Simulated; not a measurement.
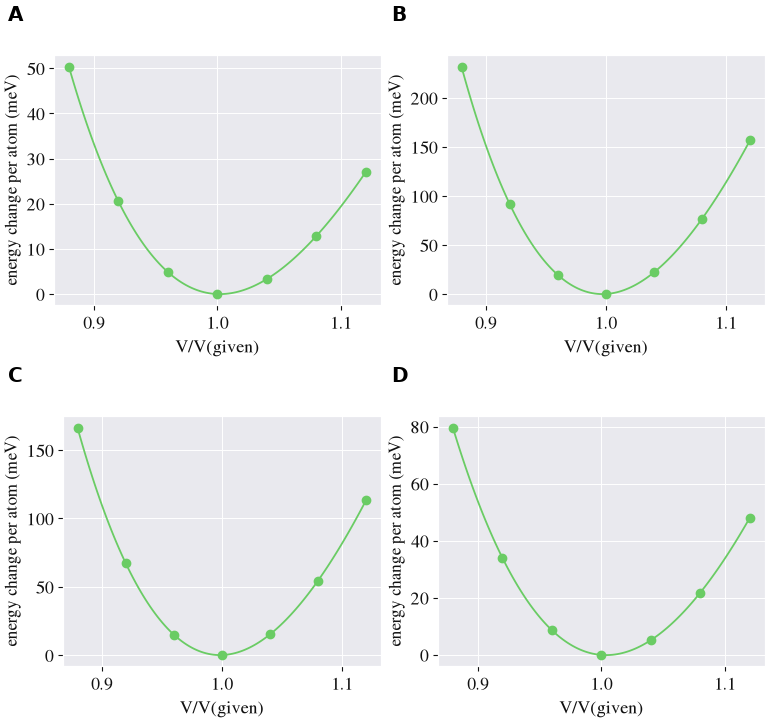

Each panel shows the energy change per atom against V/V(given) for one of these solids: In, Fd-3m (No. 227), 38.1 Å³/atom; Ir, Pm-3m (No. 221), 17.0 Å³/atom; Mn, Fm-3m (No. 225), 10.8 Å³/atom; P, P6_3/mmc (No. 194), 15.1 Å³/atom.

Calculation: plane-wave DFT, scalar-relativistic PAW made under PBE with cores redone for the functional, no dispersion; the given relaxed cell is scaled uniformly, energy at zero smearing counts from the unscaled cell, pressure at the given Fermi-Dirac smearing is positive in compression. Level: PBE, no spin polarisation.

Question: Which panel belongs to which solid?

Answer: A is In (energy change per atom from 0.00 meV to 50.31 meV, V0 38.14 Å³/atom, B0 21.2 GPa); B is Ir (energy change per atom from 0 meV to 232 meV, V0 16.98 Å³/atom, B0 246 GPa); C is Mn (energy change per atom from 0 meV to 166 meV, V0 10.74 Å³/atom, B0 281 GPa); D is P (energy change per atom from 0.00 meV to 79.54 meV, V0 15.15 Å³/atom, B0 90.2 GPa).

For Mn, limits of the calculation: held non-magnetic: a magnetic state may lie lower.

Run times: 28 timed runs behind this (PBE equation of state) needed 5.2 to 10 s of wall time each (median 8.5 s), on one thread (processor not recorded). The program was a development build.
